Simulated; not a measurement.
PrH3 (space group Fm-3m, No. 225): coordinates from a relaxation with the program, DFT PBEsol, scalar-relativistic, plane waves, PAW; the starting structure was generated, so it need not be a known form of this composition.

```
CELL_PARAMETERS angstrom
5.30674 0.00000 0.00000
0.00000 5.30674 0.00000
0.00000 0.00000 5.30674
ATOMIC_POSITIONS crystal
Pr 0.00000 0.00000 0.00000
H 0.50000 0.00000 0.00000
H 0.25000 0.75000 0.75000
H 0.25000 0.25000 0.75000
Pr 0.00000 0.50000 0.50000
H 0.50000 0.50000 0.50000
H 0.25000 0.25000 0.25000
H 0.25000 0.75000 0.25000
Pr 0.50000 0.00000 0.50000
H 0.00000 0.00000 0.50000
H 0.75000 0.75000 0.25000
H 0.75000 0.25000 0.25000
Pr 0.50000 0.50000 0.00000
H 0.00000 0.50000 0.00000
H 0.75000 0.25000 0.75000
H 0.75000 0.75000 0.75000
```

Describe the stacking along [111], with columns A (0, 0), B (1/3, 2/3), C (2/3, 1/3) of the hexagonal mesh spanned by (a − b)/2 and (b − c)/2.

Pr(A) – H(B) – H(C) – H(A) – Pr(B) – H(C) – H(A) – H(B) – Pr(C) – H(A) – H(B) – H(C) (twelve layers in 9.19 Å).

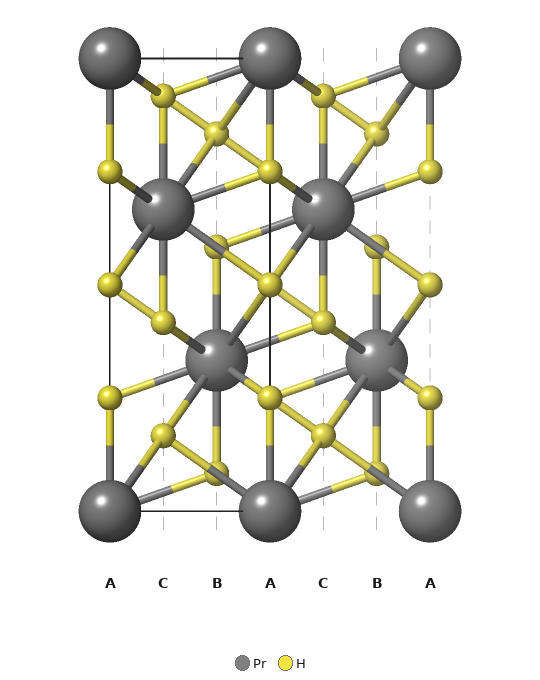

The picture looks along a close-packed row of the hexagonal mesh; [111] points upwards. The dashed lines mark the three columns A (0, 0), B (1/3, 2/3) and C (2/3, 1/3). The box is the hexagonal cell of the face-centred cubic lattice. The sequence starts with the first layer at or above the cell's origin.

The PBEsol elastic-constant run behind this (4 atoms in its input) took 42 s on 4 threads (processor not recorded). The program was a development build.
